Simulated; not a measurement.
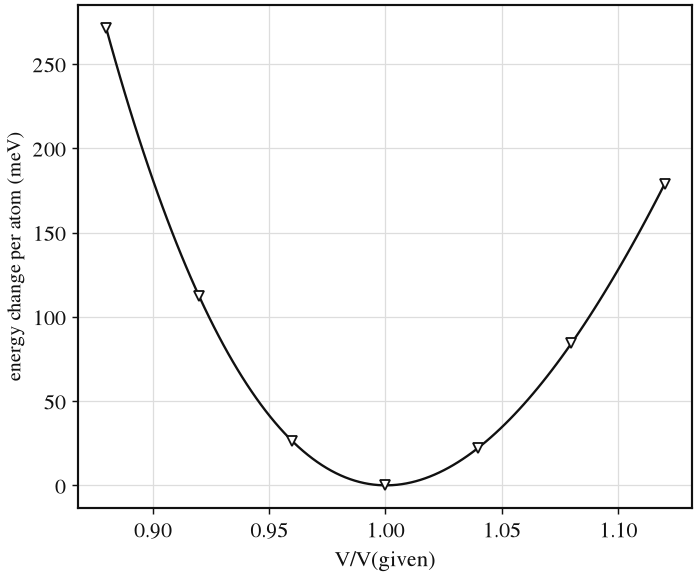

The picture above shows the energy change per atom against V/V(given).

Calculation: plane-wave DFT, scalar-relativistic PAW made under PBE with cores redone for the functional, no dispersion; the given relaxed cell is scaled uniformly, energy at zero smearing counts from the unscaled cell, pressure at the given Fermi-Dirac smearing is positive in compression. Level: LDA, no spin polarisation.

For which of these solids was it computed?
A. Cd, Fm-3m (No. 225), 20.0 Å³/atom
B. Co, Pm-3m (No. 221), 11.0 Å³/atom
C. W, P6/mmm (No. 191), 15.8 Å³/atom

C, W: energy change per atom from 0 meV to 272 meV, V0 15.77 Å³/atom, B0 307 GPa. The others give: Co, energy change per atom from 0 meV to 138 meV, V0 10.98 Å³/atom, B0 232 GPa; Cd, energy change per atom from 0.00 meV to 84.42 meV, V0 19.97 Å³/atom, B0 70.6 GPa.

For Co, limits of the calculation: held non-magnetic: a magnetic state may lie lower.

Time and hardware: 21 timed runs behind this took 0.78 to 3.7 s of wall time each (median 1.2 s), on 2 threads of Arm Neoverse V1 (where recorded). Some hosts were shared, and the program was a development build.
